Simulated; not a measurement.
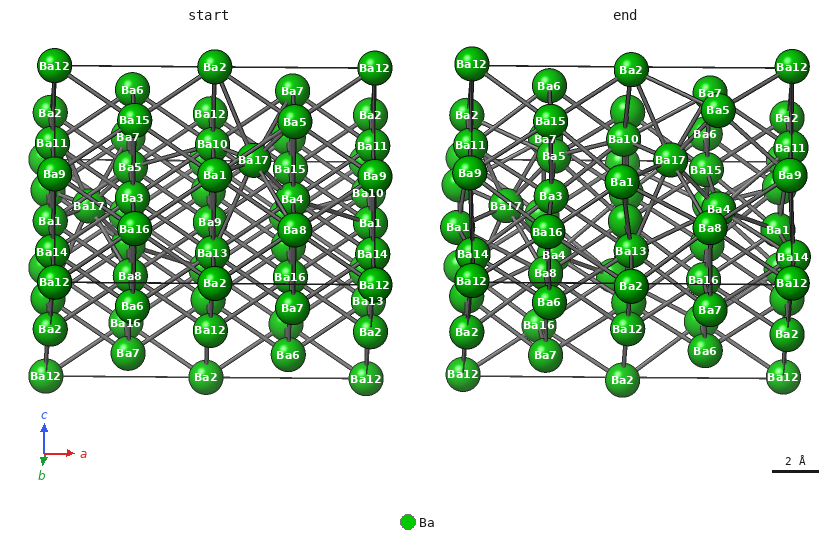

The structure of a defect cell of composition Ba before (left) and after (right) a relaxation, at one scale.

Style: ball-and-stick. Shown: the conventional cell (2 times the calculation's cell) (origin shifted), from a free direction. Lengths and directions refer to the drawn axes.

It is an interstitial Ba in bcc Ba. The run was meant to prepare an end point of a later path (interstitial hop) calculation, from a guessed geometry; whether the relaxed structure still is that end point isn't judged here.

Level of theory: DFT PBE-D3(BJ), scalar-relativistic, plane waves, PAW.

Input file:
```yaml
crystal:
  lattice:
    - [10.04, 0.0, 0.0]
    - [0.0, 10.04, 0.0]
    - [0.0, 0.0, 10.04]
  atoms:
    - { symbol: Ba, position: [0.0, 0.0, 0.0] }
    - { symbol: Ba, position: [0.5, 0.0, 0.0] }
    - { symbol: Ba, position: [0.0, 0.5, 0.0] }
    - { symbol: Ba, position: [0.0, 0.0, 0.5] }
    - { symbol: Ba, position: [0.25, 0.25, 0.25] }
    - { symbol: Ba, position: [0.5, 0.5, 0.0] }
    - { symbol: Ba, position: [0.5, 0.0, 0.5] }
    - { symbol: Ba, position: [0.75, 0.25, 0.25] }
    - { symbol: Ba, position: [0.0, 0.5, 0.5] }
    - { symbol: Ba, position: [0.25, 0.75, 0.25] }
    - { symbol: Ba, position: [0.25, 0.25, 0.75] }
    - { symbol: Ba, position: [0.5, 0.5, 0.5] }
    - { symbol: Ba, position: [0.75, 0.75, 0.25] }
    - { symbol: Ba, position: [0.75, 0.25, 0.75] }
    - { symbol: Ba, position: [0.25, 0.75, 0.75] }
    - { symbol: Ba, position: [0.75, 0.75, 0.75] }
    - { symbol: Ba, position: [0.1257365, -0.0032069, 0.2537652] }
basis:
  ecutwfc: 420.0
kpoints:
  mp_grid: { grid: [2, 2, 2] }
hamiltonian:
  xc: pbe
  dispersion: d3bj
scf:
  occupations: { method: gaussian, width: 0.15 }
  lower_state_search: "off"
relax:
  f_tol: 0.03
  max_steps: 60
  adjacent_minimum: "off"
```

Launched with:
```bash
dft run input.yaml --threads 4 --pin off --max-ram 10240MiB --backend cpu --events-out ev --progress --plain --runs-dir out
```

Describe what moved and what it gained.

Answer. The energy falls by 2.546 eV per cell of the calculation in 12 accepted moves (14 points after the start). The largest force component goes from 2.9 to 0.022 eV/Å. The line search rejected the trial step at point 11 of the run, counted from 0. 1 step only repeated the SCF at the same geometry. The forces were under the threshold at step 4 (counted from 0), but the run went on from there. The largest moves, 0.64 Å, are those of Ba1 and Ba5. Ba1 goes roughly along [−2 −1 −2]. The cell stays as it was. Near-neighbour distances that change, for instance: Ba1–Ba5 4.347 → 5.383 Å, Ba1–Ba10 4.347 → 5.354 Å, Ba4–Ba10 4.347 → 5.321 Å, Ba1–Ba4 5.020 → 4.061 Å.

Time and hardware: the PBE-D3(BJ) relaxation behind this (17 atoms in its input) took 2.7 min of wall time on 4 threads of Arm Neoverse V1, with a peak memory of 2.8 GiB. The host was shared with other jobs. The program was a development build.
